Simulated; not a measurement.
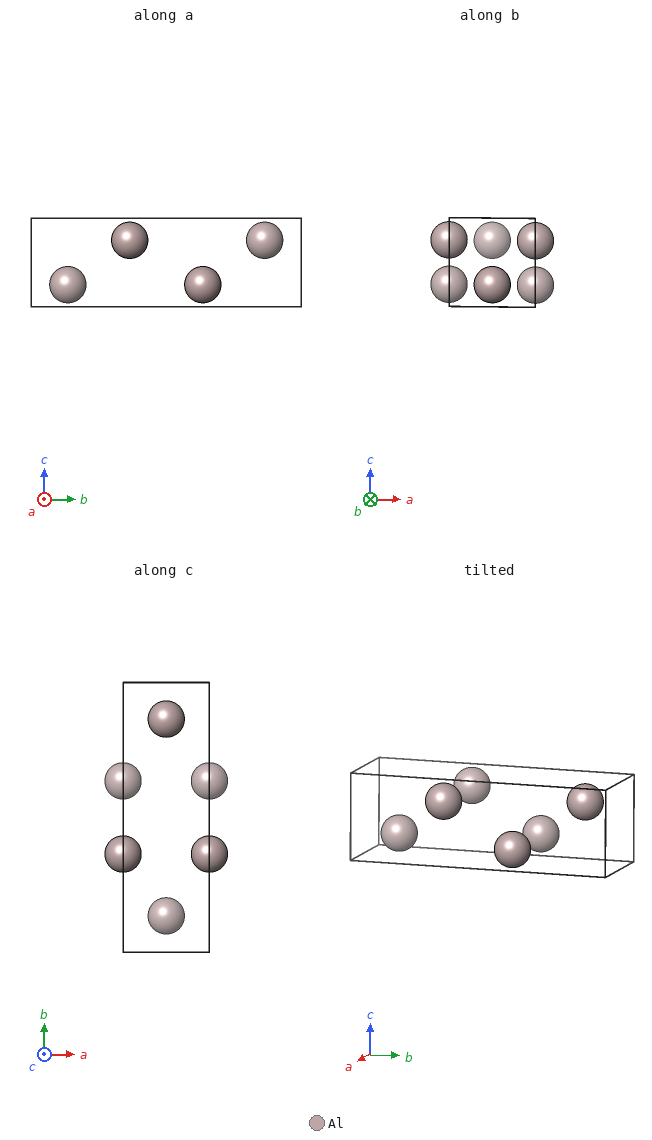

Crystal structure, spheres-only style, seen along the a axis, along the b axis, along the c axis and slightly off an axis. The wireframe shows the drawn cell (a repeat of the simulation cell).

Lattice parameters: a = 2.8029 Å, b = 8.7589 Å, c = 2.8823 Å, α = 90.000°, β = 90.607°, γ = 90.000°.

### Write the structure as a CIF in P1 with every atom of the cell, with free fractional coordinates to two decimals.

```cif
data_structure
_symmetry_space_group_name_H-M 'P 1'
_symmetry_Int_Tables_number 1
_cell_length_a 2.8029
_cell_length_b 8.7589
_cell_length_c 2.8823
_cell_angle_alpha 90.000
_cell_angle_beta 90.607
_cell_angle_gamma 90.000
_cell_volume 70.76
loop_
_atom_site_label
_atom_site_type_symbol
_atom_site_fract_x
_atom_site_fract_y
_atom_site_fract_z
_atom_site_occupancy
Al1 Al 0.50 0.14 0.25 1
Al2 Al 0.50 0.86 0.75 1
Al3 Al 0.00 0.64 0.25 1
Al4 Al 0.00 0.36 0.75 1
```

It goes back to a structure type filled with this element by a generator (whether the element takes this form wasn't checked). Earlier steps of the study may have refined or changed the cell and positions. It went into a calculation with the program.

Cost: the run behind this (2 atoms in its input) took 70 s (wall time) on one thread of Intel Xeon Platinum 8259CL (Skylake/Cascade Lake). Command: `dft run input.yaml --threads 1 --pin off --max-ram 3584MiB --backend cpu --events-out ev --progress --plain --runs-dir out`. The host was shared, and the program was a development build.
